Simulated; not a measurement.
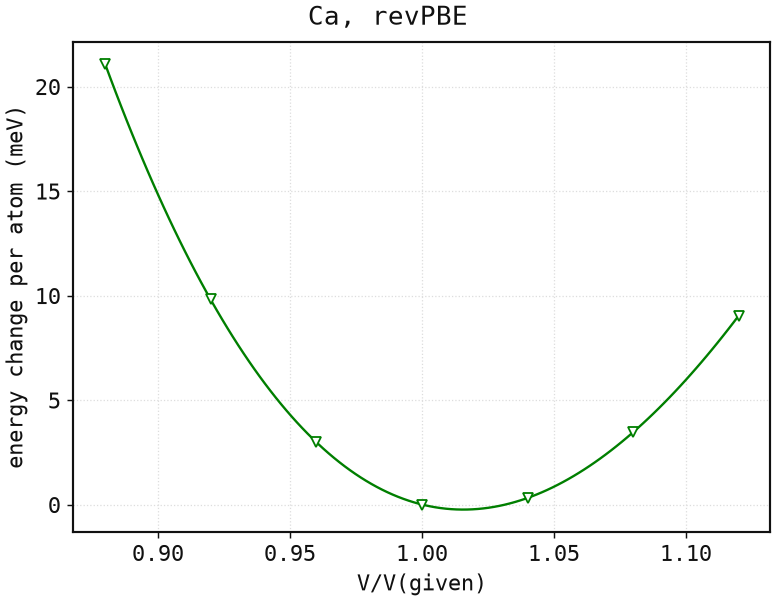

The plot gives the computed energy change per atom against V/V(given) for Ca, space group Fd-3m (No. 227).

The given structure:
```cif
data_structure
_symmetry_space_group_name_H-M 'P 1'
_symmetry_Int_Tables_number 1
_cell_length_a 6.1777
_cell_length_b 6.1777
_cell_length_c 6.1777
_cell_angle_alpha 60.000
_cell_angle_beta 60.000
_cell_angle_gamma 60.000
_cell_volume 166.71
loop_
_atom_site_label
_atom_site_type_symbol
_atom_site_fract_x
_atom_site_fract_y
_atom_site_fract_z
_atom_site_occupancy
Ca1 Ca 0.12500 0.12500 0.12500 1
Ca2 Ca 0.87500 0.87500 0.87500 1
```

How it was computed, with an electronic-structure code: plane-wave DFT, scalar-relativistic PAW made under PBE with cores redone for the functional, no dispersion; the given relaxed cell is scaled uniformly, energy at zero smearing counts from the unscaled cell, pressure at the given Fermi-Dirac smearing is positive in compression. Level: revPBE, no spin polarisation.

- wave cutoff: 420 eV
- smearing width: 0.1 eV
- k mesh: 7×7×7

V(given) is 83.36 Å³/atom.

This calculation gives: equilibrium volume 84.66 Å³/atom and bulk modulus 3.78 GPa.

Now the level changes from revPBE to RPBE, each curve being scaled from that level's own relaxed cell. What happens?

The equilibrium volume rises from 84.66 to 86.10 Å³/atom (+1.7 %) and the bulk modulus falls from 3.78 to 3.65 GPa (−3.4 %).

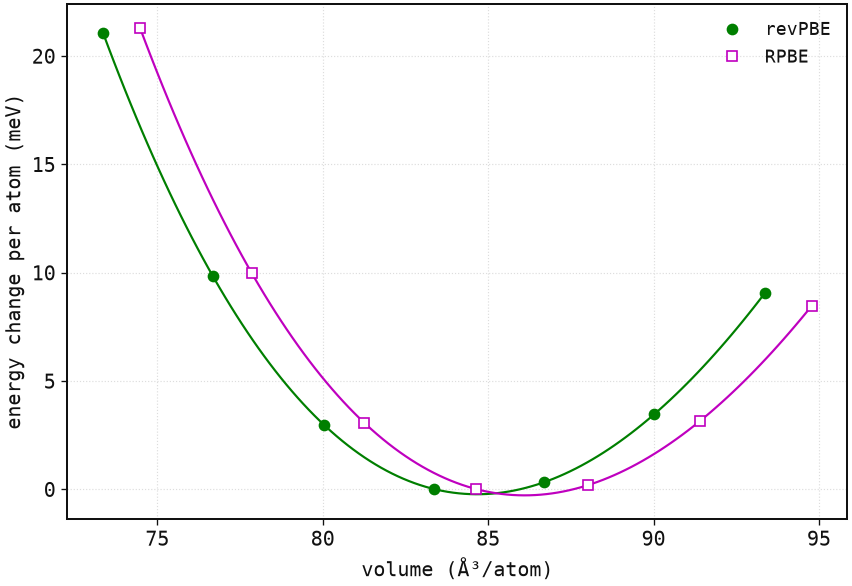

The two results together.

V0 and the bulk modulus come from third-order Birch–Murnaghan fits.

Wall times with 2 atoms in the input: RPBE equation of state (7 runs), 1.3 to 1.9 s each on 2 threads (processor not recorded); revPBE equation of state (7 runs), 1.6 to 2.1 s each on 2 threads of Intel Xeon Platinum 8259CL (Skylake/Cascade Lake). This isn't a like-for-like benchmark. Some hosts were shared with other jobs. The program was a development build.
